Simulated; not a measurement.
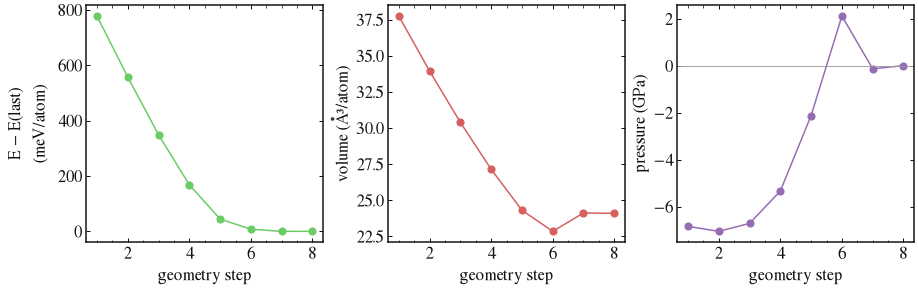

History of a geometry optimisation. KCuSe (P6_3/mmc, 6 atoms in the cell); DFT, PAW plane waves, r2SCAN; cutoff 500 eV, 4×4×2 k-mesh, Fermi–Dirac smearing of 0.1 eV. Atoms and cell relax. A closing SCF on a freshly chosen basis isn't drawn.

The optimisation met its thresholds at geometry 8, counting the start as the first. The energy fell by about 780 meV/atom from the first step to the last. All forces vanish by symmetry, so only the cell moves. The volume shrinks from 37.7 to 24.1 Å³ per atom (−36 %), overshooting to 22.8 at step 6, as the pressure goes from −6.8 GPa to about 0 GPa.

Timing: the run behind this (6 atoms in its input) took 55 s on one thread of AMD EPYC 9R45 (Zen 5), with a peak memory of 1.1 GiB. The host was shared with other jobs. The program was a development build.
